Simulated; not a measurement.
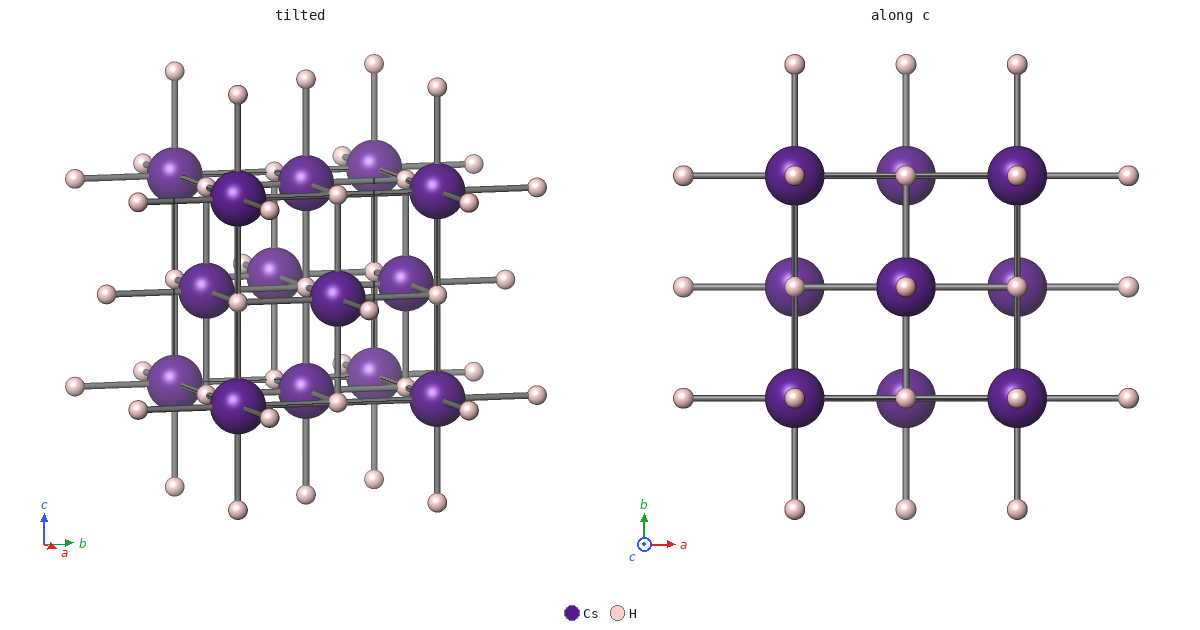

Structure drawing (ball-and-stick), viewed slightly off an axis and along the c axis. The frame is the conventional unit cell; atoms at its boundary are shown with their periodic copies. Some atoms of the next cells are drawn as well.

CsH, space group Fm-3m (No. 225), a = 6.38 Å, b = 6.38 Å, c = 6.38 Å, α = 90.00°, β = 90.00°, γ = 90.00°.

The calculation used an electronic-structure code, G0W0 on PBE, plane waves, PAW, with 420 eV cutoff, k-points about 0.28 Å⁻¹ apart, no spin polarisation.

Classify it as metallic or gapped, with the value.

A semiconductor with a GW gap of 4.12 eV on the k-mesh; by the Kohn–Sham levels that the GW step starts from, with a gap of 2.33 eV, direct.

Starting structure: a structure type filled with these elements by a generator (whether the compound takes this form wasn't checked). Earlier steps of the study may have refined or changed the cell and positions. A calculation with the program used it as input.

Timing: the run behind this (2 atoms in its input) took 61 s on one NVIDIA H100 GPU, with 2 threads of AMD EPYC 7R13 (Zen 3). The host was shared, and the program was a development build.
